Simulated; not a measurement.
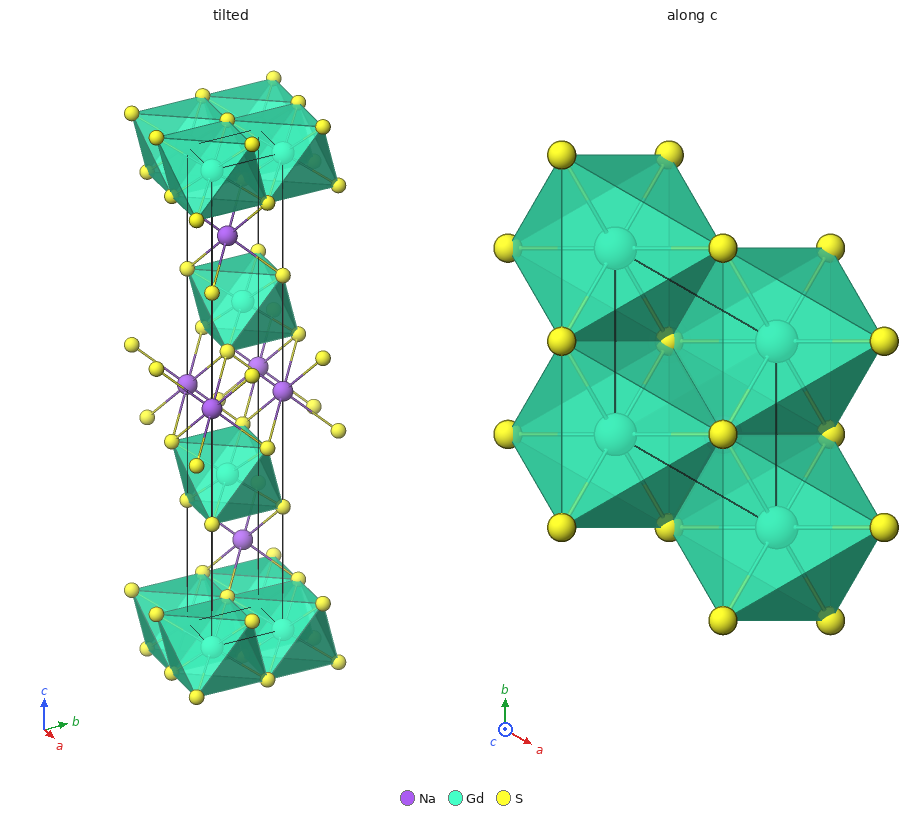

Polyhedral representation of a periodic structure, projected slightly off an axis and along the c axis. The wireframe shows the conventional unit cell. Some neighbours outside the box are added.

NaGdS2, α-NaFeO₂ type, space group R-3m (No. 166), a = 4.036 Å, b = 4.036 Å, c = 20.024 Å, α = 90.00°, β = 90.00°, γ = 120.00°. Its origin is a structure type known for this compound. Earlier steps of the study, as a rule a relaxation of our own, may have changed the cell and positions, so they can lie some per cent off the listed ones. A calculation with the program used it as input.

This one geometry was computed with an electronic-structure code (DFT, plane waves, PAW) at four levels of theory: PBEsol, r2SCAN, PBE and LDA.

### Which level gives the highest pressure at this volume, and what does that say about its equilibrium volume?

Highest: PBE (0.0 GPa), which points to the largest equilibrium volume. Lowest, with the smallest volume: LDA (-4.3 GPa). Levels within 0.5 GPa of each other can't be told apart.

### How does the band gap change with the level of theory?

LDA: a gap of 1.56 eV on the k-mesh; PBEsol: a gap of 1.72 eV on the k-mesh; PBE: a gap of 1.75 eV, indirect; r2SCAN: a gap of 2.36 eV on the k-mesh.

### Collect the results in a table.

| level | cutoff (eV) | k-mesh of the run's cell | gap (eV) | pressure (GPa) | absolute moment (μB/atom) |
| --- | --- | --- | --- | --- | --- |
| PBEsol | 420 | 10×10×10 | 1.72 | -2.3 | 1.76 |
| r2SCAN | 500 | 10×10×10 | 2.36 | -0.6 | 1.79 |
| PBE | 420 | 10×10×10 | 1.75 | 0.0 | 1.76 |
| LDA | 420 | 10×10×10 | 1.56 | -4.3 | 1.76 |

Gaps are taken on the k-mesh, the band path or extra points of each run.

Cost: 4 timed runs behind this (inputs of 4 atoms) needed 31 s to 2.4 min of wall time each, on 2 threads of Arm Neoverse N1. For example: PBEsol single point, 31 s; LDA single point, 43 s; r2SCAN single point, 2.4 min. Launch command: `dft run input.yaml --threads 2 --pin off --max-ram 2662MiB --backend cpu --events-out ev --progress --plain --runs-dir out`. This isn't a like-for-like benchmark. The hosts were shared, so the times are rough. The program was a development build.
